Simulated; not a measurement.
## Two runs on ZnSe

System: ZnSe (P6₃/mmc, 4 atoms in the cell).
Method of run 1: DFT, PBE, plane waves, PAW, no spin polarisation.

The structure was built on a prototype by a generator. The geometry comes from this level: r2SCAN. Text and figures count atoms from 1; the logs count them from 0 in places.

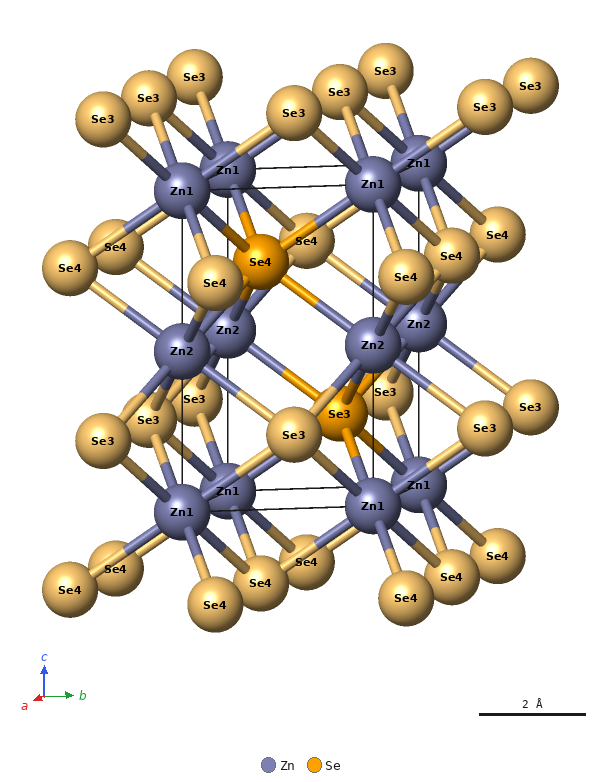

Fig. 1: The input geometry (ball-and-stick view of the cell of the calculation, seen slightly off an axis; neighbours outside the cell are drawn fainter; atoms are numbered from 1 in the order of the input). Near neighbours in the crystal (not all of them lie inside the picture): Zn has 6 Se at 2.67 Å; Se has 6 Zn at 2.67 Å.

**The input, run 1**
```yaml
crystal:
  lattice:
    - [3.7796697624, 0.0, 0.0]
    - [-1.8898348812, 3.2732900321, 0.0]
    - [0.0, 0.0, 6.131897404]
  atoms:
    - { symbol: Zn, position: [0.0, 0.0, 0.0] }
    - { symbol: Zn, position: [0.0, 0.0, 0.5] }
    - { symbol: Se, position: [0.3333333333, 0.6666666667, 0.25] }
    - { symbol: Se, position: [0.6666666667, 0.3333333333, 0.75] }
kpoints:
  mp_grid: { grid: [12, 12, 4] }
  band_path:
    path:
      - [0.0, 0.0, 0.0]
      - [0.5, 0.0, 0.0]
      - [0.3333333333, 0.3333333333, 0.0]
      - [0.0, 0.0, 0.5]
      - [0.5, 0.0, 0.5]
      - [0.3333333333, 0.3333333333, 0.5]
      - [0.2, 0.0, 0.0]
    npoints: 1
hamiltonian:
  xc: pbe
scf:
  occupations: { method: fermi_dirac, width: 0.02 }
  n_extra_bands: 5
output:
  forces: true
  stress: true
  eigenvalues: true
```

Command:
```bash
dft run input.yaml --threads 2 --pin off --max-ram 2764MiB --backend cpu --events-out ev --progress --plain --runs-dir out
```

Hardware: 2 threads of Intel Xeon @ 2.90GHz (Ice Lake), 16 GiB of memory available, shared host.

**Output, shortened to warnings, some set-up lines, iterations and results (run 1)**
```
Basis set: ecut = 420 eV, 1473 PW (Γ), exchange–correlation on 54×54×90 points (8 copies of the dense FFT grid, shifted against one another)
Symmetry: 24 space group operations
k-points: 57 of 576
Initial density: superposition of atomic densities (neutral atoms: chi_scale 0, normalization atom), corrected by the library's trained network
[...]
SCF iter   1: F=—  HF=-17577.778837 eV  |F-HF|=—  |Δ(HF+E_count)|=         —  Δρ=1.81e-3  dr2=3.42e-3  ethr=1.77e-3  ⟨swp⟩=6.2  Hψ=8147  notcnv=0
SCF iter   2: F=—  HF=-17577.778367 eV  |F-HF|=—  |Δ(HF+E_count)|=   4.70e-4  Δρ=8.65e-4  dr2=6.84e-4  ethr=6.10e-6  ⟨swp⟩=2.0  Hψ=3643  notcnv=0  defer=53
SCF iter   3: F=—  HF=-17577.778123 eV  |F-HF|=—  |Δ(HF+E_count)|=   2.44e-4  Δρ=3.46e-4  dr2=6.29e-5  ethr=1.22e-6  ⟨swp⟩=2.0  Hψ=3652  notcnv=0  defer=53
SCF iter   4: F=—  HF=-17577.778079 eV  |F-HF|=—  |Δ(HF+E_count)|=   4.35e-5  Δρ=1.16e-4  dr2=4.39e-6  ethr=1.12e-7  ⟨swp⟩=2.7  Hψ=3252  notcnv=0  defer=53
SCF iter   5: F=—  HF=-17577.778078 eV  |F-HF|=—  |Δ(HF+E_count)|=   1.44e-6  Δρ=2.25e-5  dr2=1.83e-7  ethr=7.84e-9  ⟨swp⟩=2.0  Hψ=3422  notcnv=0  defer=53
SCF iter   6: F=-17577.778078 eV  HF=-17577.778078 eV  |F-HF|=9.78e-9  |Δ(HF+E_count)|=   2.04e-7  Δρ=5.90e-6  dr2=1.08e-8  ethr=1.79e-10  ⟨swp⟩=7.6  Hψ=8236  notcnv=0
SCF 1 converged in 6 iterations: F = -17577.778078 eV  dr2 = 1.08e-8
NSCF: frozen V_eff on 7 k-points
SCF converged after 6 iterations
Free energy (F): -17577.778078 eV
Harris-Foulkes:  -17577.778078 eV  (|F-HF|=9.78e-9)
Internal energy: -17577.776752 eV  (E = F + TS)
E sigma→0 (E₀):  -17577.777415 eV
Entropy (-TS):   -0.001326 eV (-0.332 meV/atom)
Fermi energy:    9.500394 eV
--- Per-component energies (eV) ---
  E_band       = -626.909130
  E_kinetic    = 500.085699
  E_local      = -7688.565439  (includes V_loc(G=0)·N_el)
  E_nonlocal   = 41.025946
  E_hartree    = 3592.097462
  E_xc         = -482.220876
  E_vxc        = -299.721808  (∫ρ·V_xc dr)
  E_paw        = -7483.001520  (= ΣΔE_a)
  E_vpaw       = -363.921637  (= ΣTr[D̂ρ^β])
  E_aug_tail   = -0.001954  (compensation charges beyond the density's cutoff)
  E_ewald      = -6057.196069
  E_smearing   = -0.001326  (= −TS)
  E_closure    = 0.000000  (closes the sum)
  Σ components = -17577.778078   (vs F -17577.778078, Δ=0.00e0)
--- Forces (eV/Å), atoms counted from 1 ---
  atom   1  Zn     0.00000000    -0.00000000     0.00000000
  atom   2  Zn     0.00000000    -0.00000000     0.00000000
  atom   3  Se     0.00000000     0.00000000     0.00000000
  atom   4  Se     0.00000000    -0.00000000    -0.00000000
  max |Σ_I F_I| component: 9.25e-18 eV/Å
--- Stress (GPa, compression-positive) ---
        2.128712       0.000000      -0.000000
        0.000000       2.128712       0.000000
       -0.000000       0.000000       2.166681
  P = ⅓ Tr σ = 2.1414 GPa (21.414 kbar)
```

The input of run 2 differs as follows (lines with − go, lines with + come):
```diff
-  mp_grid: { grid: [12, 12, 4] }
+  mp_grid: { grid: [6, 6, 2] }
+basis:
+  ecutwfc: 260
```

What does this change do to the results?

The free energy of run 2 is 489.8 meV per atom higher, the joint effect of these numerical settings. The pressure goes from 2.14 to 3.25 GPa. The SCF takes 7 iterations against 6. The irreducible k-points go from 57 to 14. The plane waves at Γ go from 1473 to 701.

**Output, shortened to warnings, some set-up lines, iterations and results (run 2)**
```
Warning: basis.ecutwfc = 260 eV is below the records' recommended 420 eV, and the density's cutoff is lower with it unless basis.ecutrho_ratio is high enough to keep the records' density cutoff: compare with a run at a higher cutoff
Basis set: ecut = 260 eV, 701 PW (Γ), exchange–correlation on 40×40×72 points (8 copies of the dense FFT grid, shifted against one another)
Symmetry: 24 space group operations
k-points: 14 of 72
Initial density: superposition of atomic densities (neutral atoms: chi_scale 0, normalization atom), corrected by the library's trained network
[...]
SCF iter   1: F=—  HF=-17576.039846 eV  |F-HF|=—  |Δ(HF+E_count)|=         —  Δρ=9.74e-3  dr2=3.56e-2  ethr=1.77e-3  ⟨swp⟩=6.0  Hψ=1782  notcnv=0
SCF iter   2: F=—  HF=-17576.068825 eV  |F-HF|=—  |Δ(HF+E_count)|=   2.90e-2  Δρ=3.14e-2  dr2=3.91e-1  ethr=6.37e-5  ⟨swp⟩=3.0  Hψ=1300  notcnv=0  defer=12
SCF iter   3: F=—  HF=-17575.820127 eV  |F-HF|=—  |Δ(HF+E_count)|=   2.49e-1  Δρ=1.74e-3  dr2=2.47e-3  ethr=6.37e-5  ⟨swp⟩=2.3  Hψ=1030  notcnv=0  defer=12
SCF iter   4: F=—  HF=-17575.819081 eV  |F-HF|=—  |Δ(HF+E_count)|=   1.05e-3  Δρ=1.13e-3  dr2=5.01e-4  ethr=4.41e-6  ⟨swp⟩=2.1  Hψ=852  notcnv=0  defer=12
SCF iter   5: F=—  HF=-17575.818992 eV  |F-HF|=—  |Δ(HF+E_count)|=   8.87e-5  Δρ=1.08e-4  dr2=2.99e-6  ethr=8.95e-7  ⟨swp⟩=2.0  Hψ=657  notcnv=0  defer=12
SCF iter   6: F=—  HF=-17575.818840 eV  |F-HF|=—  |Δ(HF+E_count)|=   1.52e-4  Δρ=2.98e-5  dr2=8.44e-7  ethr=5.33e-9  ⟨swp⟩=2.0  Hψ=843  notcnv=0  defer=12
SCF iter   7: F=-17575.818840 eV  HF=-17575.818840 eV  |F-HF|=5.01e-9  |Δ(HF+E_count)|=   2.17e-7  Δρ=6.27e-6  dr2=1.68e-8  ethr=1.79e-10  ⟨swp⟩=4.9  Hψ=1947  notcnv=0
SCF 1 converged in 7 iterations: F = -17575.818840 eV  dr2 = 1.68e-8
NSCF: frozen V_eff on 7 k-points
SCF converged after 7 iterations
Free energy (F): -17575.818840 eV
Harris-Foulkes:  -17575.818840 eV  (|F-HF|=5.01e-9)
Internal energy: -17575.816549 eV  (E = F + TS)
E sigma→0 (E₀):  -17575.817695 eV
Entropy (-TS):   -0.002291 eV (-0.573 meV/atom)
Fermi energy:    9.465839 eV
--- Per-component energies (eV) ---
  E_band       = -652.017517
  E_kinetic    = 502.069945
  E_local      = -7706.848346  (includes V_loc(G=0)·N_el)
  E_nonlocal   = 79.359166
  E_hartree    = 3607.427570
  E_xc         = -481.911532
  E_vxc        = -299.216391  (∫ρ·V_xc dr)
  E_paw        = -7518.620473  (= ΣΔE_a)
  E_vpaw       = -442.139871  (= ΣTr[D̂ρ^β])
  E_aug_tail   = -0.096810  (compensation charges beyond the density's cutoff)
  E_ewald      = -6057.196069
  E_smearing   = -0.002291  (= −TS)
  E_closure    = 0.000000  (closes the sum)
  Σ components = -17575.818840   (vs F -17575.818840, Δ=0.00e0)
--- Forces (eV/Å), atoms counted from 1 ---
  atom   1  Zn     0.00000000     0.00000000     0.00000000
  atom   2  Zn     0.00000000     0.00000000     0.00000000
  atom   3  Se     0.00000000     0.00000000    -0.00000000
  atom   4  Se     0.00000000    -0.00000000     0.00000000
  max |Σ_I F_I| component: 5.05e-29 eV/Å
--- Stress (GPa, compression-positive) ---
        3.266029      -0.000000      -0.000000
       -0.000000       3.266029       0.000000
       -0.000000       0.000000       3.212127
  P = ⅓ Tr σ = 3.2481 GPa (32.481 kbar)
```

**The two runs side by side**

| quantity | run 1 | run 2 |
| --- | --- | --- |
| outcome | converged | converged |
| free energy per atom (eV) | −4394.4445 | −4393.9547 |
| energy per atom, smearing taken to zero (eV) | −4394.4444 | −4393.9544 |
| gap on the mesh (eV) | 0.00 | 0.00 |
| pressure (GPa) | 2.14 | 3.25 |
| largest force (eV/Å) | 0.000 | 0.000 |
| SCF iterations | 6 | 7 |
| irreducible k-points | 57 | 14 |
| plane waves at Γ | 1473 | 701 |
| wall time (shared host) | 3.6 s | 0.95 s |

For run 2: Warnings: the cutoff is below the recommended one. The k-point mesh may be coarse for a cell of this size, so the results may not be converged.
